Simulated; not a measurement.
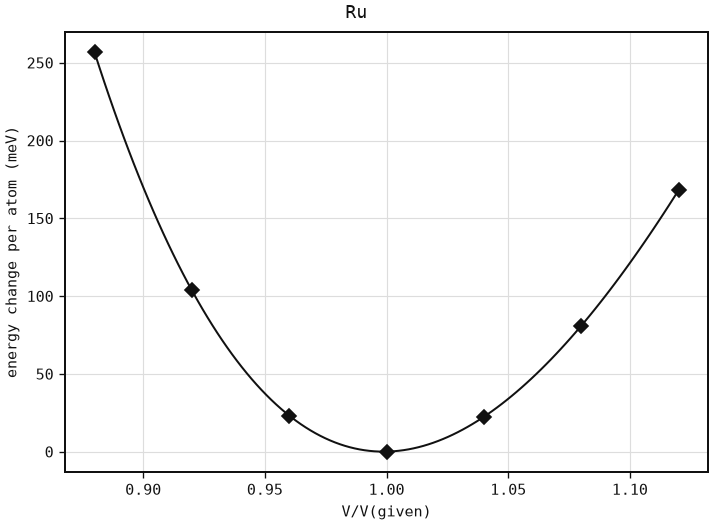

The picture above shows the energy change per atom against V/V(given) for Ru, space group Fm-3m (No. 225).

Starting cell:
```yaml
crystal:
  lattice:
    - [0.00000, 1.88501, 1.88501]
    - [1.88501, 0.00000, 1.88501]
    - [1.88501, 1.88501, 0.00000]
  atoms:
    - { symbol: Ru, position: [0.00000, 0.00000, 0.00000] }
```

Method: plane-wave DFT, scalar-relativistic PAW made under PBE with cores redone for the functional, no dispersion; the given relaxed cell is scaled uniformly, energy at zero smearing counts from the unscaled cell, pressure at the given Fermi-Dirac smearing is positive in compression. Level: PBEsol, no spin polarisation.

wave cutoff 420 eV; smearing width 0.1 eV; k mesh 16×16×16.

V(given) is 13.40 Å³/atom.

**What equilibrium volume and bulk modulus follow from the curve?**

A third-order Birch–Murnaghan fit gives V0 = 13.38 Å³/atom, B0 = 341 GPa and B′ = 4.8.

Time and hardware: 7 timed runs behind this (PBEsol equation of state) needed 0.5 to 0.63 s of wall time each (median 0.55 s), on 2 threads (processor not recorded). The program was a development build.
